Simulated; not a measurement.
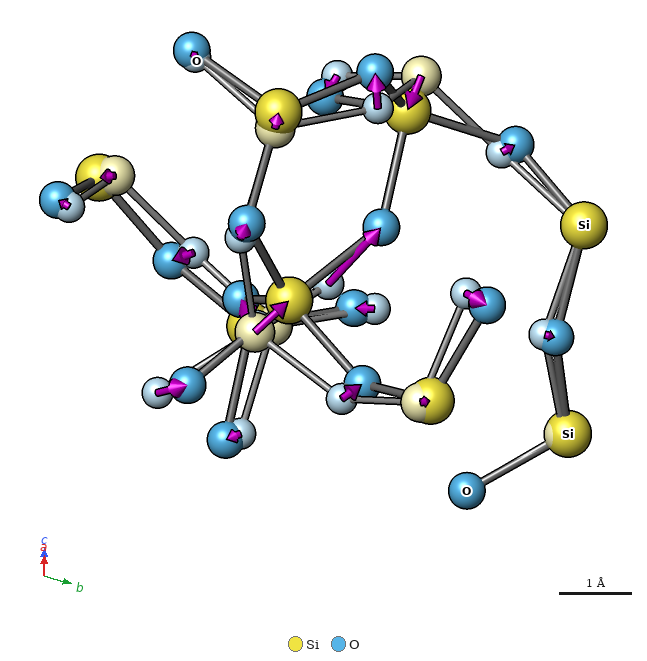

This is a relaxation of a defect cell of composition Si24O49 (cell charge −2). The starting structure is drawn faded, the final one solid; purple arrows show the displacements, at their true length.

The picture is a ball-and-stick view of the atoms within 4.2 Å of the atom that moves most (axes of the cell of the calculation (origin shifted)), seen from a free direction.

The calculation used an electronic-structure code, DFT, PBEsol, PAW, plane waves. Settings: plane-wave cutoff 420 eV; k-point mesh 1 × 1 × 1; mesh shifted by (0.25, 0.25, 0.25); no spin polarisation; atoms relaxed in a fixed cell; force threshold 0.03 eV/Å; at most 80 steps.

What did the optimiser do to the structure, and how much energy did it gain?

Answer. An O atom moves most: 1.18 Å along [3 2 1]. Largest moves by element: O 1.18 Å, Si 0.66 Å. The lattice vectors keep their values. Among the contacts that change: O–Si 3.183 → 1.727 Å, O–Si 2.210 → 3.387 Å, O–O 1.426 → 2.406 Å, O–Si 1.175 → 1.576 Å. New near contacts form, among them: O–Si (3.18 → 1.73 Å). Bond angles that change, for instance: O–Si–O 137.0° → 175.2°, O–Si–O 109.4° → 86.2°, Si–O–Si 142.4° → 119.7°. Over 11 geometry steps the energy falls by 19.516 eV per cell of the calculation. The largest force component goes from 45 to 0.0052 eV/Å. The run took 12 s on 1 × NVIDIA GB300 Max-Q with 8 threads of Arm Neoverse-V2, peak memory 1.9 GiB.

Limits of the set-up: the cell is charged, on a uniform background, and energies carry no finite-size correction.
